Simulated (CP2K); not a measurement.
## Single-point calculation of PtSe₂

The run: single-point calculation of PtSe₂ (R-3m, 3 atoms in the cell). Method and program: with the settings of its input (CP2K 2026.2).

The structure was built on a prototype by a generator. The geometry comes from this level: r2scan-rvv10. It belongs to a series of runs on one base structure; here: ELECTRONIC_TEMPERATURE = 1000.

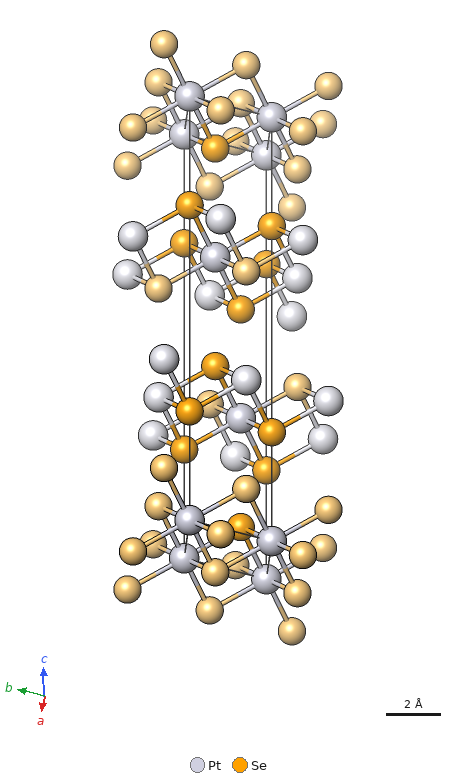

Figure 1. The structure as given in the input (ball-and-stick view of the cell 3 times as large as that of the calculation, set on its symmetry axes, seen at an oblique angle; neighbours outside the cell are drawn fainter). An atom can appear more than once, as a periodic image. Near neighbours in the periodic cell (some may lie outside the picture): Pt has 6 Se at 2.51 Å; Se has 3 Pt at 2.51 Å.

The input
```
&GLOBAL
 PROJECT run
 RUN_TYPE ENERGY_FORCE
 PRINT_LEVEL LOW
&END GLOBAL
&FORCE_EVAL
 METHOD QS
 STRESS_TENSOR ANALYTICAL
 &DFT
  BASIS_SET_FILE_NAME BASIS_MOLOPT
  POTENTIAL_FILE_NAME GTH_POTENTIALS
  &QS
   EXTRAPOLATION USE_GUESS
  &END QS
  &MGRID
   CUTOFF 350
   REL_CUTOFF 50
  &END MGRID
  &XC
   &XC_FUNCTIONAL PBE
   &END XC_FUNCTIONAL
  &END XC
  &KPOINTS
   SCHEME MONKHORST-PACK 5 5 5
   SYMMETRY F
   FULL_GRID F
  &END KPOINTS
  &SCF
   ADDED_MOS 9
   EPS_SCF 1e-6
   MAX_SCF 80
   &DIAGONALIZATION
   &END DIAGONALIZATION
   &MIXING
    METHOD BROYDEN_MIXING
    ALPHA 0.3
   &END MIXING
   &SMEAR
    METHOD FERMI_DIRAC
    ELECTRONIC_TEMPERATURE [K] 1000
   &END SMEAR
   &PRINT
    &ITERATION_INFO
    &END ITERATION_INFO
   &END PRINT
  &END SCF
  &PRINT
   &BAND_STRUCTURE
    FILE_NAME bands.bs
    ADDED_MOS 6
    &KPOINT_SET
     UNITS B_VECTOR
     SPECIAL_POINT 0.00000000 0.00000000 0.00000000
     NPOINTS 0
    &END KPOINT_SET
    &KPOINT_SET
     UNITS B_VECTOR
     SPECIAL_POINT 0.50000000 0.50000000 0.50000000
     NPOINTS 0
    &END KPOINT_SET
    &KPOINT_SET
     UNITS B_VECTOR
     SPECIAL_POINT 0.81052161 0.18947839 0.50000000
     NPOINTS 0
    &END KPOINT_SET
    &KPOINT_SET
     UNITS B_VECTOR
     SPECIAL_POINT 0.50000000 -0.18947839 0.18947839
     NPOINTS 0
    &END KPOINT_SET
    &KPOINT_SET
     UNITS B_VECTOR
     SPECIAL_POINT 0.50000000 0.00000000 0.00000000
     NPOINTS 0
    &END KPOINT_SET
    &KPOINT_SET
     UNITS B_VECTOR
     SPECIAL_POINT 0.34473920 -0.34473920 0.00000000
     NPOINTS 0
    &END KPOINT_SET
    &KPOINT_SET
     UNITS B_VECTOR
     SPECIAL_POINT 0.65526080 0.00000000 0.34473920
     NPOINTS 0
    &END KPOINT_SET
    &KPOINT_SET
     UNITS B_VECTOR
     SPECIAL_POINT 0.50000000 0.00000000 0.50000000
     NPOINTS 0
    &END KPOINT_SET
    &KPOINT_SET
     UNITS B_VECTOR
     SPECIAL_POINT -0.04687500 0.00520800 0.04166700
     NPOINTS 0
    &END KPOINT_SET
    &KPOINT_SET
     UNITS B_VECTOR
     SPECIAL_POINT 0.22916700 0.22916700 0.48697900
     NPOINTS 0
    &END KPOINT_SET
    &KPOINT_SET
     UNITS B_VECTOR
     SPECIAL_POINT 0.25000000 0.25000000 -0.50000000
     NPOINTS 0
    &END KPOINT_SET
   &END BAND_STRUCTURE
  &END PRINT
 &END DFT
 &SUBSYS
  &CELL
   A 6.14230897 0.00000000 0.00000000
   B 5.03307961 3.52080519 0.00000000
   C 5.03307961 1.58567129 3.14351964
  &END CELL
  &COORD
   SCALED
   Pt -0.00000000 -0.00000000 -0.00000000
   Se 0.25678122 0.25678122 0.25678122
   Se 0.74321878 0.74321878 0.74321878
  &END COORD
  &KIND Pt
   BASIS_SET SZV-MOLOPT-SR-GTH
   POTENTIAL GTH-PBE
  &END KIND
  &KIND Se
   BASIS_SET SZV-MOLOPT-SR-GTH
   POTENTIAL GTH-PBE
  &END KIND
 &END SUBSYS
 &PRINT
  &STRESS_TENSOR
  &END STRESS_TENSOR
  &FORCES
  &END FORCES
 &END PRINT
&END FORCE_EVAL
```

Run as:
```bash
cp2k.psmp -i run.inp
```

What the program printed
```
rohsb4

 CP2K| version string:                                       CP2K version 2026.2
 CP2K|            -lib tblite libvori libbqb
 CP2K| Input file name                                                   run.inp

 GLOBAL| Force Environment number                                              1
 GLOBAL| Cholesky decomposition library                                ScaLAPACK
 GLOBAL| Direct generalized diagonalization requested                          F
 GLOBAL| Matrix multiplication library                                 ScaLAPACK

 GENERATE|  Preliminary Number of Bonds generated:                             0
 GENERATE|  Achieved consistency in connectivity generation.

 *******************************************************************************
 *******************************************************************************
 **                                                                           **
 **     #####                         ##              ##                      **
 **    ##   ##            ##          ##              ##                      **
 **   ##     ##                       ##            ######                    **
 **   ##     ##  ##   ##  ##   #####  ##  ##   ####   ##    #####    #####    **
 **   ##     ##  ##   ##  ##  ##      ## ##   ##      ##   ##   ##  ##   ##   **
 **   ##  ## ##  ##   ##  ##  ##      ####     ###    ##   ######   ######    **
 **    ##  ###   ##   ##  ##  ##      ## ##      ##   ##   ##       ##        **
 **     #######   #####   ##   #####  ##  ##  ####    ##    #####   ##        **
 **           ##                                                    ##        **
 **                                                                           **
 **                                                ... make the atoms dance   **
 **                                                                           **
 **                      J. Chem. Phys. 152, 194103 (2020)                    **
 **                                                                           **
 *******************************************************************************

 *** available. The full set of unoccupied MOs will be used. Use           ***
 *** 'ADDED_MOS -1' to always use all available MOs and to get rid of this ***
 *** warning.                                                              ***

 TOTAL NUMBERS AND MAXIMUM NUMBERS

  Total number of            - Atomic kinds:                                   2
                             - Atoms:                                          3
                             - Shell sets:                                     3
                             - Shells:                                         8
                             - Primitive Cartesian functions:                 14
                             - Cartesian basis functions:                     19
                             - Spherical basis functions:                     18

  Maximum angular momentum of- Orbital basis functions:                        2
                             - Local part of the GTH pseudopotential:          2
                             - Non-local part of the GTH pseudopotential:      5

 SCF PARAMETERS         Density guess:                                    ATOMIC
                        --------------------------------------------------------
                        max_scf:                                              80
                        max_scf_history:                                       0
                        max_diis:                                              4
                        --------------------------------------------------------
                        eps_scf:                                        1.00E-06
                        eps_scf_history:                                0.00E+00
                        eps_diis:                                       1.00E-01
                        eps_eigval:                                     1.00E-05
                        --------------------------------------------------------
                        level_shift [a.u.]:                             0.000000
                        added MOs                                         3    0
                        --------------------------------------------------------
                        Mixing method:                            BROYDEN_MIXING
                                                charge density mixing in g-space
                        --------------------------------------------------------
                        Smear method:                                FERMI_DIRAC
                        Electronic temperature [K]:                       1000.0
                        Electronic temperature [a.u.]:                  3.17E-03
                        Accuracy threshold:                             1.00E-10
                        --------------------------------------------------------
                        No outer SCF

 Extrapolation method: initial_guess

 Number of electrons:                                                         30
 Number of occupied orbitals:                                                 15
 Number of molecular orbitals:                                                18

 Number of orbital functions:                                                 18
 Number of independent orbital functions:                                     18

 SCF WAVEFUNCTION OPTIMIZATION

  ------------------------------------------------------------------------------
     1 NoMix/Diag. 0.30E+00    0.3     0.55230864      -139.3055746827 -1.39E+02
     2 Broy./Diag. 0.30E+00    0.4     0.22385886      -140.3794600722 -1.07E+00
     3 Broy./Diag. 0.30E+00    0.4     0.04584270      -139.1082006470  1.27E+00
     4 Broy./Diag. 0.30E+00    0.4     0.01955788      -138.9382205016  1.70E-01
     5 Broy./Diag. 0.30E+00    0.4     0.00214839      -138.9260975800  1.21E-02
     6 Broy./Diag. 0.30E+00    0.4     0.00204578      -138.9457560972 -1.97E-02
     7 Broy./Diag. 0.30E+00    0.4     0.00018303      -138.9395710451  6.19E-03
     8 Broy./Diag. 0.30E+00    0.4     0.00005030      -138.9367546352  2.82E-03
     9 Broy./Diag. 0.30E+00    0.4     0.00000473      -138.9364950407  2.60E-04
    10 Broy./Diag. 0.30E+00    0.4     0.00000556      -138.9364083879  8.67E-05
    11 Broy./Diag. 0.30E+00    0.4     0.00000050      -138.9364085792 -1.91E-07

  *** SCF run converged in    11 steps ***

  Electronic density on regular grids:        -29.9999999966        0.0000000034
  Core density on regular grids:               29.9999999967       -0.0000000033
  Total charge density on r-space grids:        0.0000000001
  Total charge density g-space grids:           0.0000000001

  Overlap energy of the core charge distribution:               0.00000000437213
  Self energy of the core charge distribution:               -222.62257214343231
  Core Hamiltonian energy:                                     50.77793921907217
  Hartree energy:                                              48.96546598263676
  Exchange-correlation energy:                                -16.05721078691395
  Electronic entropic energy:                                  -0.00003085527364
  Fermi energy:                                                 0.27443660661007

  Total energy:                                              -138.93640857922125
  Total energy (extrapolated to T->0):                       -138.93639315158444

 KPOINTS| Band Structure Calculation
 KPOINTS| Number of k-point sets                                              11
 KPOINTS| Number of added MOs/bands                                            6
 KPOINTS| Number of k-points in set    1                                       1
 KPOINTS| In units of b-vector [2pi/Bohr]
 KPOINTS| Special point     1 not specifi     0.000000     0.000000     0.000000
 KPOINTS| Time for k-point line                                            0.001
 KPOINTS| Number of k-points in set    2                                       1
 KPOINTS| In units of b-vector [2pi/Bohr]
 KPOINTS| Special point     1 not specifi     0.500000     0.500000     0.500000
 KPOINTS| Time for k-point line                                            0.001
 KPOINTS| Number of k-points in set    3                                       1
 KPOINTS| In units of b-vector [2pi/Bohr]
 KPOINTS| Special point     1 not specifi     0.810522     0.189478     0.500000
 KPOINTS| Time for k-point line                                            0.001
 KPOINTS| Number of k-points in set    4                                       1
 KPOINTS| In units of b-vector [2pi/Bohr]
 KPOINTS| Special point     1 not specifi     0.500000    -0.189478     0.189478
 KPOINTS| Time for k-point line                                            0.001
 KPOINTS| Number of k-points in set    5                                       1
 KPOINTS| In units of b-vector [2pi/Bohr]
 KPOINTS| Special point     1 not specifi     0.500000     0.000000     0.000000
 KPOINTS| Time for k-point line                                            0.001
 KPOINTS| Number of k-points in set    6                                       1
 KPOINTS| In units of b-vector [2pi/Bohr]
 KPOINTS| Special point     1 not specifi     0.344739    -0.344739     0.000000
 KPOINTS| Time for k-point line                                            0.001
 KPOINTS| Number of k-points in set    7                                       1
 KPOINTS| In units of b-vector [2pi/Bohr]
 KPOINTS| Special point     1 not specifi     0.655261     0.000000     0.344739
 KPOINTS| Time for k-point line                                            0.001
 KPOINTS| Number of k-points in set    8                                       1
 KPOINTS| In units of b-vector [2pi/Bohr]
 KPOINTS| Special point     1 not specifi     0.500000     0.000000     0.500000
 KPOINTS| Time for k-point line                                            0.001
 KPOINTS| Number of k-points in set    9                                       1
 KPOINTS| In units of b-vector [2pi/Bohr]
 KPOINTS| Special point     1 not specifi    -0.046875     0.005208     0.041667
 KPOINTS| Time for k-point line                                            0.001
 KPOINTS| Number of k-points in set   10                                       1
 KPOINTS| In units of b-vector [2pi/Bohr]
 KPOINTS| Special point     1 not specifi     0.229167     0.229167     0.486979
 KPOINTS| Time for k-point line                                            0.001
 KPOINTS| Number of k-points in set   11                                       1
 KPOINTS| In units of b-vector [2pi/Bohr]
 KPOINTS| Special point     1 not specifi     0.250000     0.250000    -0.500000
 KPOINTS| Time for k-point line                                            0.001

 ENERGY| Total FORCE_EVAL ( QS ) energy [hartree]           -138.936410623119173

 FORCES| Atomic forces [hartree/bohr]
 FORCES|   Atom     x               y               z               |f|
 FORCES|      1 -9.84190684E-08 -6.88733757E-08 -1.58889432E-07   1.99187617E-07
 FORCES|      2 -3.65662152E-02 -1.15201026E-02 -7.09158299E-03   3.89883497E-02
 FORCES|      3  3.65663137E-02  1.15201715E-02  7.09174187E-03   3.89884912E-02
 FORCES| Sum     9.08226966E-12  1.91350755E-12 -5.32891786E-12
 FORCES| Total atomic force                                       1.07026398E-11

 STRESS| Analytical stress tensor [bar]
 STRESS|                        x                   y                   z
 STRESS|      x        1.49919485081E+05  -1.22184119805E+04  -7.52169462822E+03
 STRESS|      y       -1.22184119805E+04   1.84852345779E+05  -2.36900575447E+03
 STRESS|      z       -7.52169462822E+03  -2.36900575447E+03   1.87246457850E+05
 STRESS| 1/3 Trace                                             1.74006096237E+05
 STRESS| Determinant                                           5.14946623943E+15

 STRESS| Eigenvectors and eigenvalues of the analytical stress tensor [bar]
 STRESS|                        1                   2                   3
 STRESS| Eigenvalues   1.44611442814E+05   1.88701642120E+05   1.88705203776E+05
 STRESS|      x           0.937877213688     -0.261675667017     -0.227842439716
 STRESS|      y           0.295476532034      0.946581614633      0.129138940121
 STRESS|      z           0.181878946174     -0.188438563277      0.965096345868
```

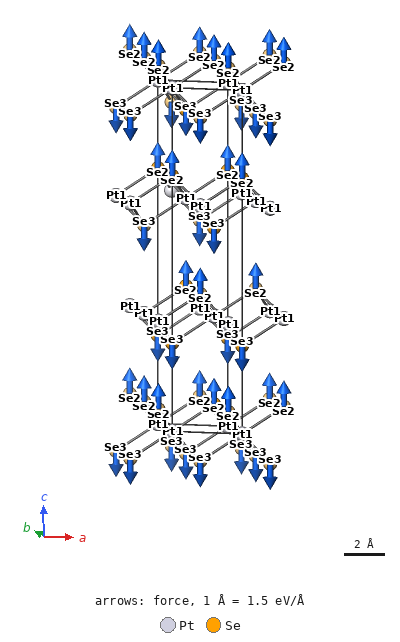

Figure 2. Forces on the atoms as blue arrows (ball-and-stick view of the cell 3 times as large as that of the calculation, set on its symmetry axes, seen slightly off an axis; neighbours outside the cell are drawn fainter; atoms are numbered from 1 in the order of the input). The largest act on Se2, Se3 (2.00 eV/Å). The geometry is not a stationary point of this energy.

Summary

- outcome: converged
- space group (tolerance 0.01 Å): R-3m (166)
- electrons treated: 30
- free energy: −3780.6523 eV
- band gap: 0.40 eV
- pressure: 17.40 GPa
- largest force (length of the vector): 2.005 eV/Å
- hardware: 2 threads of Arm Neoverse V2, 24 GiB of memory available, shared host
- wall time: 5.4 s (CPU time 10 s)
- peak memory: 0.34 GiB

Remarks

Settings noted for this run: ELECTRONIC_TEMPERATURE = 1000. Spin–orbit coupling is left out, which matters for Pt. The cell is under a pressure of 17.4 GPa at this level, so it is not at its volume of zero pressure.
